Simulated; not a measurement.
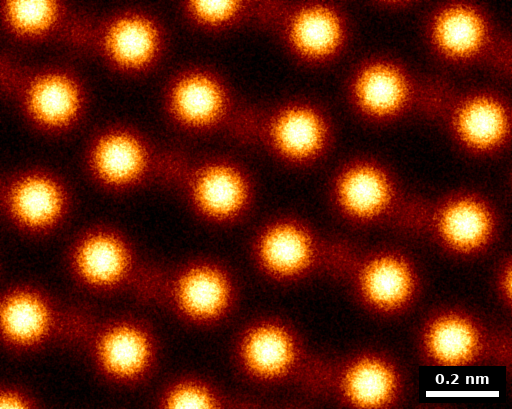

HAADF-like image of a crystal. Simulation: incoherent imaging, intensity Z^1.6 per atom, probe width 1.08 Å, thin sample. The probe carries 25 % of its weight in a tail 2.5 times as wide. Shot noise was added.

Q: Measure the repeat of the pattern.

A: The pattern repeats on an oblique net of 5.2 × 5.3 Å with an angle of 92°.

Q: Which plane group does this projection have?

A: p2: twofold rotation points, no mirror or glide lines.

Q: How many columns does the smallest repeating cell hold, and how many levels of brightness?

A: 6 columns in the primitive cell of 27.7 Å², with 2 levels of brightness (about 100, 20 % of the brightest, counted from the darkest point).

The crystal is Ti₂O (C2/m, No. 12) seen along [010]. Structure used: coordinates from a relaxation with DFT PBE, scalar-relativistic, plane waves, PAW; the starting structure was generated, so it need not be a known form of this composition.

Timing: the PBE cell relaxation behind this (6 atoms in its input) took 4.8 min on one thread (processor not recorded). The program was a development build.
